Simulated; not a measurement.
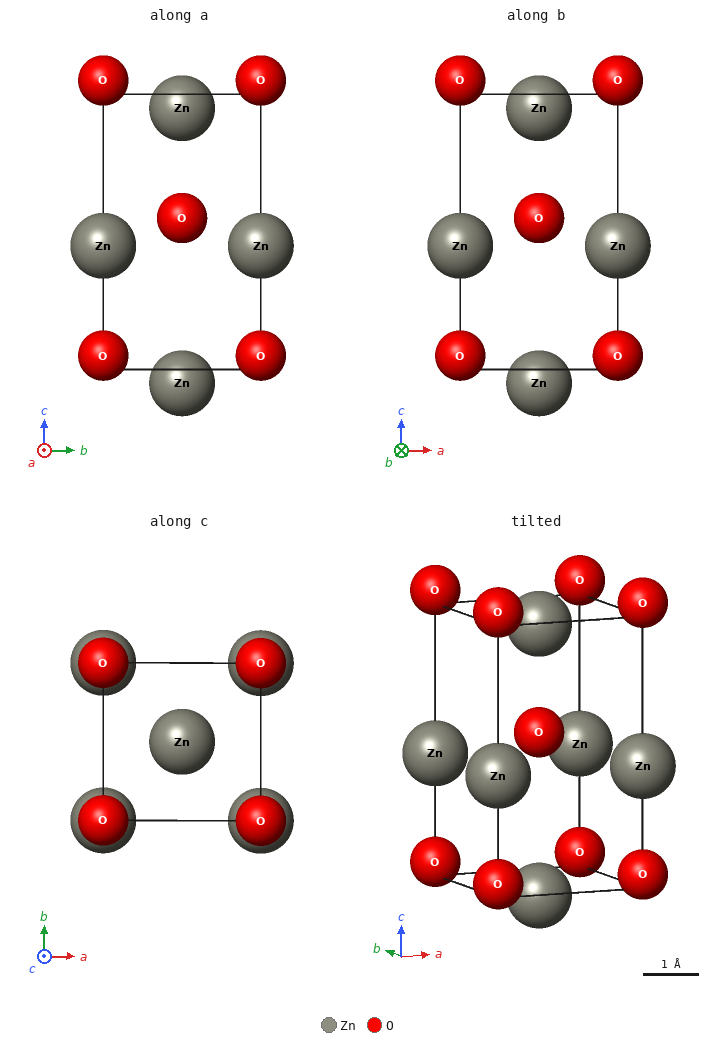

Spheres-only drawing of the structure, looking along the a axis, along the b axis, along the c axis and slightly off an axis. Atoms at the boundary of the drawn cell (a repeat of the simulation cell) (the box) are drawn once for each face, edge or corner they touch.

Lattice parameters: a = 2.912 Å, b = 2.912 Å, c = 5.083 Å, α = 90.00°, β = 90.00°, γ = 90.13°. Put a along x and b in the xy plane.

> Express the structure as a POSCAR file, with free fractional coordinates to two decimals.

```
Zn O
1.0
     2.912    0.000    0.000
    -0.007    2.912    0.000
     0.000    0.000    5.083
Zn O
2 2
Direct
  0.00 0.00 0.45
  0.50 0.50 0.95
  0.00 0.00 0.05
  0.50 0.50 0.55
```

It goes back to a structure type filled with these elements by a generator (whether the compound takes this form wasn't checked). Earlier steps of the study may have refined or changed the cell and positions. A calculation with the program used it as input.

The run behind this (2 atoms in its input) needed 15 s of wall time on one thread of Arm Neoverse V2, with a peak memory of 0.4 GiB. The host was shared with other jobs. The program was a development build.
